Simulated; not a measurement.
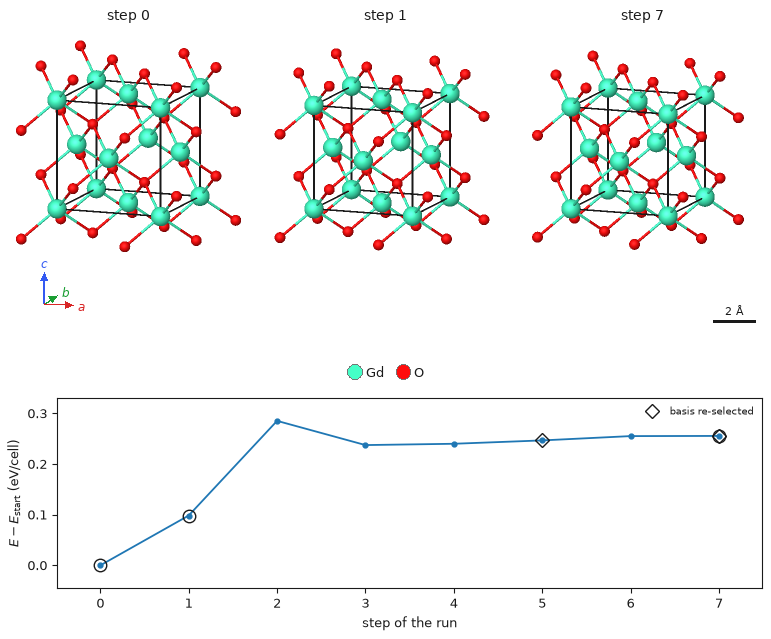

Frames of a relaxation of a crystal of GdO (a generated structure, set up in F-43m), marked on the history of the run. A ball-and-stick model of the conventional cell (4 times the calculation's cell), seen slightly off an axis. Lengths and directions refer to the drawn axes.

The run lets cell and atoms move.

The calculation used an electronic-structure code, Kohn-Sham DFT of a periodic cell, PBEsol, built-in PAW.

Input file:
```yaml
crystal:
  lattice:
    - [0.0, 2.7, 2.7]
    - [2.7, 0.0, 2.7]
    - [2.7, 2.7, 0.0]
  atoms:
    - { symbol: Gd, position: [0.0, 0.0, 0.0], spin: 7.0 }
    - { symbol: O, position: [0.25, 0.25, 0.25] }
hamiltonian:
  xc: pbesol
  pseudopotentials: { kind: paw }
magnetization:
  spin_polarized: true
kpoints:
  mp_grid: { grid: [9, 9, 9] }
scf:
  occupations: { method: fermi_dirac, width: 0.05 }
output:
  forces: true
  stress: true
  eigenvalues: true
relax:
  f_tol: 0.01
  max_steps: 40
  cell: { stress_tol: 0.05, p_target: 20.0 }
```

Run as
```bash
dft run input.yaml --threads 2 --pin off --max-ram 5632MiB --backend cpu --events-out ev --progress --plain --runs-dir out
```

**Describe the path.**

The atoms keep their places relative to the cell (all moves are under 0.005 Å). Cell: a = b = c 5.400 → 5.060 Å (−6.3 %). Volume −17.7 %. Some distances before and after: Gd–Gd 3.818 → 3.578 Å, Gd–O 2.338 → 2.191 Å. The space group stays F-43m (No. 216). Over 5 accepted moves (7 points after the start) the energy rises by 0.256 eV per cell of the calculation. With the target pressure of 20 GPa, the enthalpy E + pV changes by −0.615 eV per cell of the calculation. All forces vanish by symmetry, so only the cell relaxes. Pressure: −4.52 GPa at the start and 20.00 GPa at the end. The SCF was repeated twice at an unchanged geometry on a basis and grid sized afresh for the cell, which shifted the energy by 6.6 meV per cell of the calculation at most. The run took 8.6 s on 2 threads of AMD EPYC 9R45 96-Core Processor (Zen 5) (shared host), peak memory 0.43 GiB. Energy changes below include the shifts from bases selected anew. From step 0 to 1: volume −13.9 %, energy +98.4 meV per cell of the calculation. From step 1 to 7: volume −4.4 %, energy +0.157 eV per cell of the calculation.
